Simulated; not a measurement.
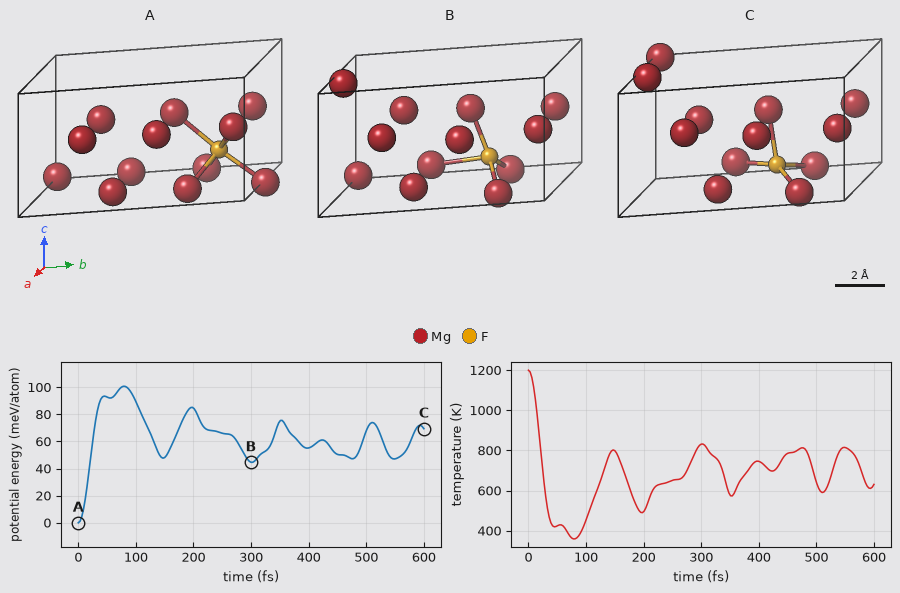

A Born-Oppenheimer molecular dynamics run of Mg with an interstitial F (13 atoms in the cell), 600 fs long. Frames (A at 0 fs, B at 300 fs, C at 600 fs) and the history of the run. The picture is a ball-and-stick view of the simulation cell, seen slightly off an axis. Atoms that leave the cell re-enter on the other side. Bonds to atoms that aren't drawn are left out.

Theory: DFT PBE, scalar-relativistic, plane waves, PAW. Set-up: plane-wave cutoff 420 eV; k-point mesh 3 × 2 × 3; Fermi-Dirac smearing 0.05 eV; constant energy (NVE); velocities drawn for 1200 K; time step 3 fs.

Input file:
```yaml
crystal:
  lattice:
    - [6.42, 0.0, 0.0]
    - [-4.815, 8.339825, 0.0]
    - [0.0, 0.0, 5.21304]
  atoms:
    - { symbol: Mg, position: [0.00299879, 0.00425912, 0.01363359] }
    - { symbol: Mg, position: [0.17232961, 0.22537626, 0.50093247] }
    - { symbol: Mg, position: [0.00168186, 0.33069957, 0.00949827] }
    - { symbol: Mg, position: [0.1611437, 0.54756654, 0.51066888] }
    - { symbol: Mg, position: [-0.00523516, 0.66360435, -0.00591887] }
    - { symbol: Mg, position: [0.16264392, 0.89391757, 0.51748483] }
    - { symbol: Mg, position: [0.50640131, 0.00805045, -0.00785398] }
    - { symbol: Mg, position: [0.6655308, 0.22407741, 0.49127603] }
    - { symbol: Mg, position: [0.49670223, 0.33113017, 0.00095116] }
    - { symbol: Mg, position: [0.66377066, 0.55240935, 0.48958676] }
    - { symbol: Mg, position: [0.50622733, 0.66338774, -0.01411416] }
    - { symbol: Mg, position: [0.67469933, 0.89315115, 0.50855159] }
    - { symbol: F, position: [0.32163001, 0.77238372, 0.23134055] }
basis:
  ecutwfc: 420.0
kpoints:
  mp_grid: { grid: [3, 2, 3] }
hamiltonian:
  xc: pbe
scf:
  occupations: { method: fermi_dirac, width: 0.05 }
  lower_state_search: "off"
  convergence: { dr2_threshold: 0.001 }
  max_iter: 97
md:
  timestep: 3.0
  n_steps: 200
  ensemble: nve
  temperature: 1200.0
  initial_velocities: maxwell_boltzmann
  seed: 428709
```

Command:
```bash
dft run input.yaml --threads 2 --pin off --max-ram 5120MiB --backend cpu --events-out ev --progress --plain --runs-dir out
```

> Describe the run.

The mean temperature in the second half is 720 K (standard deviation 73 K). The first frame carries almost no forces, so kinetic energy first flows into potential energy: the temperature drops from 1200 to 419 K within 45 fs, and without a thermostat its mean stays below the start. The potential energy in the second half lies on average 58.3 meV per atom above the first frame. In the second half of the run the atoms are, in the root-mean-square, this far from where they began (common drift taken out): F 1.79 Å, Mg 0.35 Å. Against the typical shortest distance between atoms in the first frame, about 2.4 Å, the F atoms wander away from their sites and keep going, while the Mg atoms only vibrate. The total energy stays between 0 and 1.6 meV per atom of its start. A straight-line fit has a slope that amounts to +1.3 meV per atom over 600 fs (1.6 % of the mean kinetic energy), its mean offset in the second half is 1.3 %, and the ripple about the line is 0.6 % of the kinetic energy's fluctuation. With a drift under 2 % and a ripple under 7 %, the integration is accurate. The self-consistency threshold is loose, so the forces are noisy.

Limits of the set-up: the cell has an odd number of electrons but was run without spin polarisation; the k-point mesh may be coarse for a cell with partly filled bands; the periodic images lie only 5.2 Å apart, so the values are limited by the cell's size.

The PBE dynamics run behind this (13 atoms in its input) needed 3.8 min of wall time on 2 threads of AMD EPYC 9R45 (Zen 5), with a peak memory of 0.74 GiB. The host was shared with other jobs. The program was a development build.
